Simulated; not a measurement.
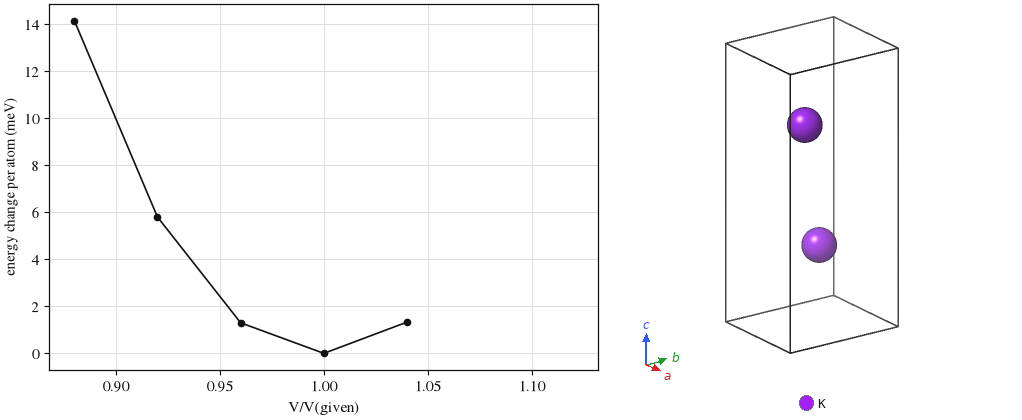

The plot gives the computed energy change per atom against V/V(given) for K, space group P6_3/mmc (No. 194). The conventional cell is drawn beside the plot.

Structure:
```
CELL_PARAMETERS angstrom
4.71679 0.00000 0.00000
-2.35840 4.08486 0.00000
0.00000 0.00000 7.69054
ATOMIC_POSITIONS crystal
K 0.33333 0.66667 0.25000
K 0.66667 0.33333 0.75000
```

Calculation: plane-wave DFT, scalar-relativistic PAW made under PBE with cores redone for the functional, no dispersion; the given relaxed cell is scaled uniformly, energy at zero smearing counts from the unscaled cell, pressure at the given Fermi-Dirac smearing is positive in compression. Level: PBE, no spin polarisation.

wave cutoff 420 eV; smearing width 0.1 eV; k mesh 13×13×7.

V(given) is 74.09 Å³/atom.

The points at V/V(given) 1.08 and 1.12 are left out of the plot. What values does the calculation give there?

```json
{"V/V(given)": "1.08", "energy change per atom (meV)": "4.82"}
{"V/V(given)": "1.12", "energy change per atom (meV)": "10.12"}
```

Time and hardware: 7 timed runs behind this (PBE equation of state; inputs of 2 atoms) took 15 to 17 s of wall time each (median 15 s), on one thread (processor not recorded). The program was a development build.
